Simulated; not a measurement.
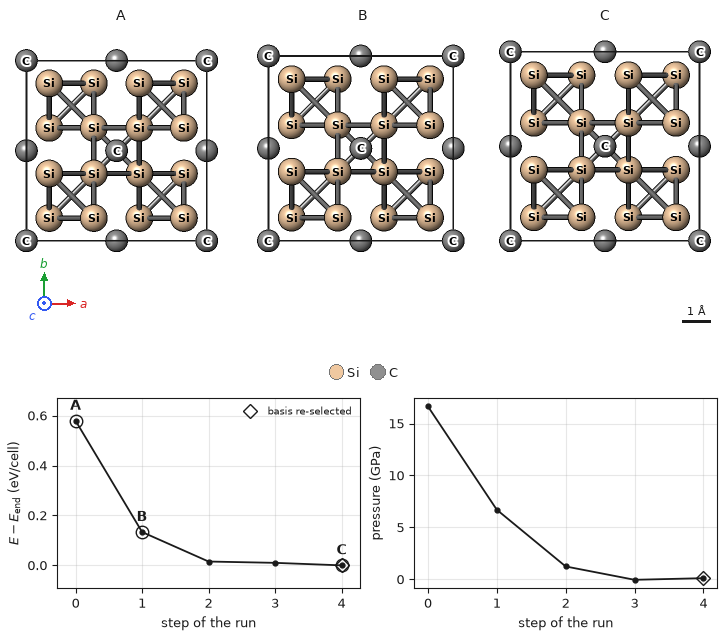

Frames of a relaxation of crystalline Si₄C (a generated structure, set up in F-43m) (coarse preliminary run), marked on the history of the run. Style: ball-and-stick. Shown: the conventional cell (4 times the calculation's cell), along the c axis. Lengths and directions refer to the drawn axes.

Theory: DFT PBE, scalar-relativistic, plane waves, PAW.

The input:
```yaml
crystal:
  lattice:
    - [0.0, 3.30639175, 3.30639175]
    - [3.30639175, 0.0, 3.30639175]
    - [3.30639175, 3.30639175, 0.0]
  atoms:
    - { symbol: Si, position: [0.37343026, 0.37343026, 0.37343026] }
    - { symbol: Si, position: [0.37343026, 0.37343026, 0.87970923] }
    - { symbol: Si, position: [0.37343026, 0.87970923, 0.37343026] }
    - { symbol: Si, position: [0.87970923, 0.37343026, 0.37343026] }
    - { symbol: C, position: [0.0, 0.0, 0.0] }
basis:
  ecutwfc: 420
kpoints:
  mp_grid: { grid: [4, 4, 4] }
hamiltonian:
  xc: pbe
scf:
  occupations: { method: gaussian, width: 0.1 }
  lower_state_search: "off"
output:
  forces: true
  stress: true
  eigenvalues: true
relax:
  adjacent_minimum: "off"
  f_tol: 0.04
  max_steps: 70
  cell: { stress_tol: 0.4 }
```

Run as
```bash
dft run input.yaml --threads 1 --pin off --max-ram 2560MiB --backend cpu --events-out ev --progress --plain --runs-dir out
```

Question: What happens along the run?

Answer: After 3 accepted moves (4 points after the start) the energy has fallen by 0.579 eV per cell of the calculation. Largest force component: 0.83 eV/Å at the start, 0.0049 eV/Å at the end. The pressure goes from 16.65 to 0.11 GPa. The SCF was repeated once at an unchanged geometry on a basis and grid sized afresh for the cell, which shifted the energy by 10.1 meV per cell of the calculation at most. The largest moves relative to the cell, 0.028 Å, are those of Si1, Si2, Si3 and Si4. Si1 goes along [1 −1 1]. C stays in place. The drawn cell changes as follows: a = b = c 6.613 → 6.936 Å (+4.9 %); the volume changes by +15.4 %. Some distances before and after: Si1–Si2 2.309 → 2.467 Å, Si1–Si2 (another image) 2.367 → 2.437 Å. The space group stays F-43m (No. 216). Cost: 11 s on 1 thread of AMD EPYC (Zen 3), on a shared host, peak memory 0.34 GiB. Energy changes below include the shifts from bases selected anew. From step 0 to 1: volume +7.8 %, energy −0.445 eV per cell of the calculation. From step 1 to 4: Si atoms move most (0.02 Å), volume +7.1 %, energy −0.133 eV per cell of the calculation.
